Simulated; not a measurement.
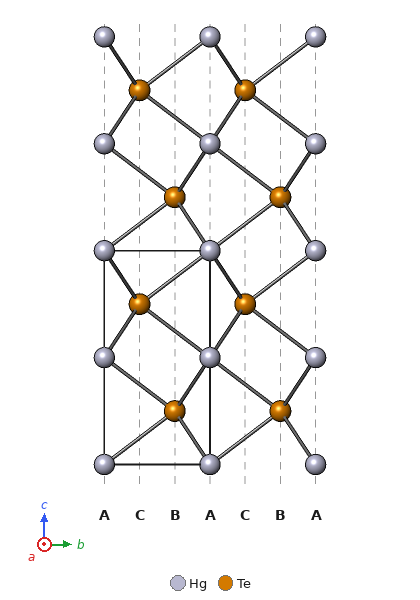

The picture looks along a close-packed row of the hexagonal mesh; c points upwards. The dashed lines mark the three columns A (0, 0), B (1/3, 2/3) and C (2/3, 1/3). The sequence starts with the first layer at or above the cell's origin.

The compound is HgTe, taken as the geometry relaxed with DFT, PBE, plane waves, PAW; the starting structure was generated, so it need not be a known form of this composition.

> Read off the stacking sequence over one period.

Hg(A) – Te(B) – Hg(A) – Te(C) (four layers in 7.47 Å).

> How are the Te layers alone stacked?

Te layers alone: BC, the hexagonal close-packed type.

> Which positions between or in the Te layers do the other atoms fill?

Hg: two octahedral sites (per hexagonal cell).

The PBE relaxation behind this (4 atoms in its input) took 1.9 min (wall time) on 2 threads (processor not recorded). The program was a development build.
